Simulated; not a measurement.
Zn7Cd3Te7Se3 (interface cell)

```cif
data_structure
_symmetry_space_group_name_H-M 'P 1'
_symmetry_Int_Tables_number 1
_cell_length_a 4.3056
_cell_length_b 6.0890
_cell_length_c 42.7868
_cell_angle_alpha 90.000
_cell_angle_beta 90.000
_cell_angle_gamma 90.000
_cell_volume 1121.73
loop_
_atom_site_label
_atom_site_type_symbol
_atom_site_fract_x
_atom_site_fract_y
_atom_site_fract_z
_atom_site_occupancy
Cd1 Cd 0.00000 0.02394 0.99996 1
Se1 Se 0.50000 0.27506 0.99872 1
Cd2 Cd 0.50000 0.52771 0.04895 1
Se2 Se 0.00000 0.77661 0.05038 1
Cd3 Cd 0.00000 0.02729 0.10062 1
Se3 Se 0.50000 0.27679 0.09929 1
Cd4 Cd 0.50000 0.52729 0.14938 1
Se4 Se 0.00000 0.77679 0.15071 1
Cd5 Cd 0.00000 0.02771 0.20105 1
Se5 Se 0.50000 0.27661 0.19962 1
Cd6 Cd 0.50000 0.52394 0.25004 1
Se6 Se 0.00000 0.77506 0.25128 1
Zn1 Zn 0.00000 0.98926 0.29950 1
Te1 Te 0.50000 0.23687 0.30105 1
Zn2 Zn 0.50000 0.48904 0.35073 1
Te2 Te 0.00000 0.73773 0.34968 1
Zn3 Zn 0.00000 0.98869 0.39976 1
Te3 Te 0.50000 0.23751 0.40047 1
Zn4 Zn 0.50000 0.48964 0.45030 1
Te4 Te 0.00000 0.73840 0.44993 1
Zn5 Zn 0.00000 0.98955 0.49993 1
Te5 Te 0.50000 0.23839 0.50020 1
Zn6 Zn 0.50000 0.48996 0.55012 1
Te6 Te 0.00000 0.73877 0.54998 1
Zn7 Zn 0.00000 0.98999 0.59995 1
Te7 Te 0.50000 0.23882 0.60007 1
Zn8 Zn 0.50000 0.48999 0.65005 1
Te8 Te 0.00000 0.73882 0.64993 1
Zn9 Zn 0.00000 0.98996 0.69988 1
Te9 Te 0.50000 0.23877 0.70002 1
Zn10 Zn 0.50000 0.48955 0.75007 1
Te10 Te 0.00000 0.73839 0.74980 1
Zn11 Zn 0.00000 0.98964 0.79970 1
Te11 Te 0.50000 0.23840 0.80007 1
Zn12 Zn 0.50000 0.48869 0.85024 1
Te12 Te 0.00000 0.73751 0.84953 1
Zn13 Zn 0.00000 0.98904 0.89927 1
Te13 Te 0.50000 0.23773 0.90032 1
Zn14 Zn 0.50000 0.48926 0.95050 1
Te14 Te 0.00000 0.73687 0.94895 1
```

Theory: DFT PBEsol, scalar-relativistic, plane waves, PAW.

Core electrons are frozen (PAW), and the valence fields are smoothed inside the atomic spheres.

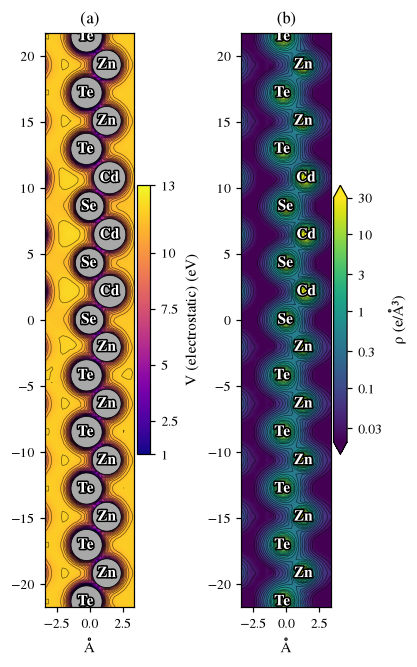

Figure 1. (a) electrostatic potential energy of an electron; (b) valence charge density (pseudo) on the (100) plane of the calculation cell. Grey discs cover the atomic cores in the potential map.

Describe what can be read from this map.

Atoms in the plane: Se, Cd, Te and Zn. Zn–Se (2.44 Å): ρ at the midpoint is about 0.47 e/Å³. Zn–Te (2.62 Å): the density is about 0.42 e/Å³ at the midpoint. Cd–Se (2.63 Å): ρ at the midpoint is about 0.39 e/Å³. Cd–Te (2.80 Å): ρ at the midpoint is about 0.36 e/Å³. Between the atoms the lowest density in this plane is 0.005 e/Å³. Outside the cores the potential energy rises away from the atoms and is highest about 2.5 Å from the nearest atoms; its zero is arbitrary.

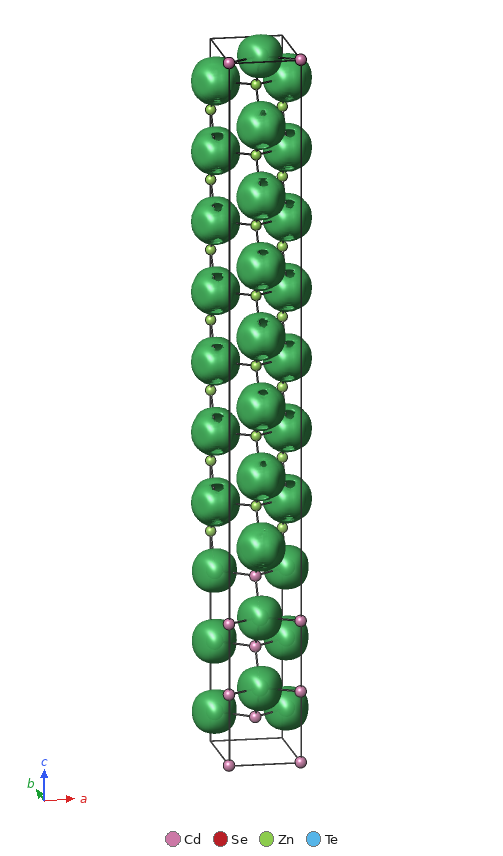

Figure 2. Isosurface of the electron localisation function at 0.6 (green), seen slightly off an axis. Only the valence region is drawn (cores and ρ < 0.01 e/Å³ removed). Sticks mark near contacts.

Describe the localisation domains.

The ELF exceeds this value in six regions wrapped around Se (the valence shell of each) and 14 regions wrapped around Te (the valence shell of each), counted in one cell of 40 atoms. Any copies at cell faces, edges or corners count once.


Zn–Se (2.44 Å): the ELF is about 0.60 at the midpoint. Zn–Te (2.62 Å): the ELF is about 0.65 at the midpoint.

Does the calculation give a band gap?

It is gapped, with a Kohn–Sham gap of 0.60 eV at the computed k-points (the band edges may lie off the mesh, which would make the gap smaller).

Cost: the PBEsol cell relaxation behind this (40 atoms in its input) took 21 min on 4 threads of AMD EPYC 7R43 (Zen 3), with a peak memory of 8.2 GiB. The command was `dft run input.yaml --threads 4 --pin off --max-ram 11776MiB --backend cpu --events-out ev --progress --plain --runs-dir out`. The host was shared with other jobs. The program was a development build.
